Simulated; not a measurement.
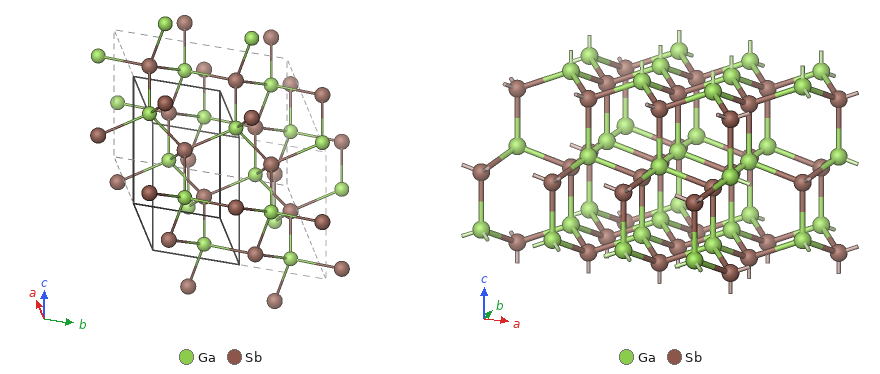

Left: the structure. Right: its underlying net. Nodes are coloured by element. Short stubs are edges that leave the cut-out.

The compound is GaSb (space group P6_3mc, No. 186), taken as the input geometry of an electronic-structure calculation (not necessarily at equilibrium); the starting structure was generated, so it need not be a known form of this composition.

Bonds are taken as Ga–Sb below 3 Å. The graph is simplified in the usual way: terminal and isolated atoms are pruned, two-connected atoms become edges.

The result is a uninodal 4-connected, three-periodic net: Ga and Sb are 4-connected nodes. It is the lon net, known from lonsdaleite, wurtzite and tridymite. It is a single net, without interpenetration.

```
     node  links  point symbol  coordination sequence
Ga and Sb      4            6⁶       4 12 25 44 67 96
```

Time and hardware: the HSE06 single point behind this (4 atoms in its input) needed 29 s on 4 threads (processor not recorded). The program was a development build.
